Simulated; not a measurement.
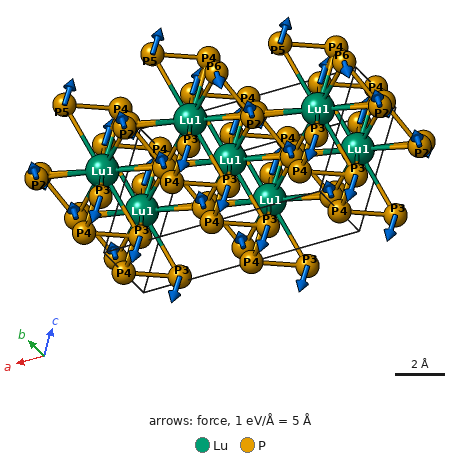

Starting geometry of a crystal of LuP$_{5}$ (built on the YMg5-12 type type) with the computed forces as blue arrows. A ball-and-stick model of the conventional cell (2 times the calculation's cell), repeated 1 × 2 × 1 with one cell outlined, seen from a free direction. Lengths and directions refer to the drawn axes.

Computed with DFT, r2SCAN+rVV10, plane waves, PAW. Settings: plane-wave cutoff 500 eV; k-point mesh 8 × 8 × 4; occupations fermi dirac; smearing width 0.03 eV; no spin polarisation; cell and atoms relaxed; force threshold 0.01 eV/Å; at most 120 steps.

What follows when this structure is relaxed?

It isn't relaxed: the largest force vector, on P atoms, is 0.25 eV/Å. The atoms end up moving mostly along the starting forces (cosine between the two patterns 0.95). The energy falls by 6.9 meV per atom in 6 accepted moves (7 points after the start). The largest force component goes from 0.24 to 0.00079 eV/Å. Pressure: 2.47 GPa at the start and 0.00 GPa at the end. The SCF was repeated once at an unchanged geometry on a basis and grid sized afresh for the cell, which shifted the energy by 0.1 meV per atom at most. The largest moves relative to the cell, 0.043 Å, are those of P3 and P5. P5 goes along +c. Lu stays in place. The volume changes by +2.7 %, with a 9.988 → 10.191 Å (+2.0 %), b 3.454 → 3.457 Å (+0.1 %), c 5.745 → 5.785 Å (+0.7 %), β 107.1° → 107.3°. Near-neighbour distances that change, for instance: Lu1–P2 2.949 → 3.009 Å, Lu1–P3 3.129 → 3.177 Å, Lu1–P2 (another image) 2.827 → 2.848 Å, P3–P5 2.444 → 2.464 Å. The space group stays C2/m (No. 12).

Run time: the r2SCAN+rVV10 relaxation behind this (6 atoms in its input) took 2.9 min of wall time on 2 threads of Arm Neoverse V1, with a peak memory of 0.99 GiB. Command: `dft run input.yaml --threads 2 --pin off --max-ram 2211MiB --backend cpu --events-out ev --progress --plain --runs-dir out`. The host was shared, so the time is rough. The program was a development build.
